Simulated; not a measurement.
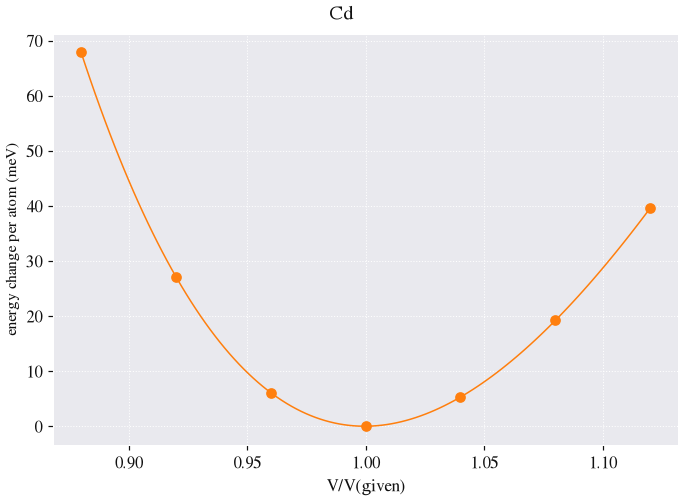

The plot gives the computed energy change per atom against V/V(given) for Cd, space group P6/mmm (No. 191).

Cell as given: a = 4.999 Å, b = 4.999 Å, c = 2.993 Å, α = 90.00°, β = 90.00°, γ = 120.00°; 3 atoms.

Computed with an electronic-structure code: plane-wave DFT, scalar-relativistic PAW made under PBE with cores redone for the functional, no dispersion; the given relaxed cell is scaled uniformly, energy at zero smearing counts from the unscaled cell, pressure at the given Fermi-Dirac smearing is positive in compression. Level: PBEsol, no spin polarisation.

- wave cutoff: 420 eV
- smearing width: 0.1 eV
- k mesh: 8×8×12

V(given) is 21.59 Å³/atom.

How stiff is the solid, and where is its volume at rest?

Answer. A third-order Birch–Murnaghan fit gives V0 = 21.58 Å³/atom, B0 = 52.6 GPa and B′ = 5.9.

Cost: 7 timed runs behind this (PBEsol equation of state; inputs of 3 atoms) needed 2.2 to 2.9 s of wall time each (median 2.6 s), on 2 threads (processor not recorded). The program was a development build.
